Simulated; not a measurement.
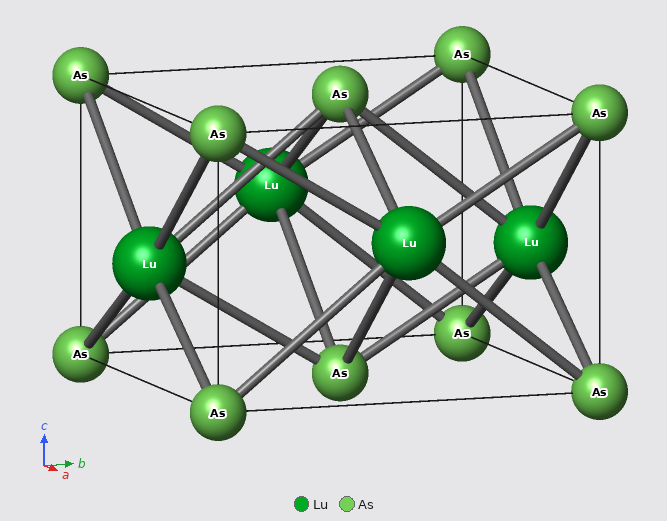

This ball-and-stick model is shown slightly off an axis. The lines enclose the conventional unit cell; boundary atoms appear with their images.

LuAs, space group P4/nmm (No. 129), a = 5.004 Å, b = 5.004 Å, c = 3.483 Å, α = 90.00°, β = 90.00°, γ = 90.00°. The structure comes from a structure type filled with these elements by a generator (whether the compound takes this form wasn't checked). Earlier steps of the study, as a rule a relaxation of our own, may have changed the cell and positions, so they can lie some per cent off the listed ones. It went into a calculation with the program.

This one geometry was computed with an electronic-structure code (DFT, plane waves, PAW) at three levels of theory: r2SCAN, LDA and PBEsol.

Which level gives the highest pressure at this volume, and what does that say about its equilibrium volume?

Answer. Highest: r2SCAN (-1.3 GPa), which points to the largest equilibrium volume. Lowest, with the smallest volume: LDA (-6.5 GPa). Levels within 0.5 GPa of each other can't be told apart.

How does the band gap change with the level of theory?

Answer. All levels give a metal.

Collect the results in a table.

Answer.
| level | cutoff (eV) | k-mesh of the run's cell | gap (eV) | pressure (GPa) |
| --- | --- | --- | --- | --- |
| r2SCAN | 500 | 8×8×10 | metal | -1.3 |
| LDA | 420 | 8×8×10 | metal | -6.5 |
| PBEsol | 420 | 8×8×10 | metal | -3.8 |

Gaps are taken on the k-mesh, the band path or extra points of each run.

Wall time of the runs with 4 atoms in the input: LDA single point, 15 s; PBEsol single point, 17 s; r2SCAN single point, 42 s. They ran on 2 threads of Arm Neoverse V2. Launch command: `dft run input.yaml --threads 2 --pin off --max-ram 2662MiB --backend cpu --events-out ev --progress --plain --runs-dir out`. This isn't a like-for-like benchmark. The hosts were shared, and the program was a development build.
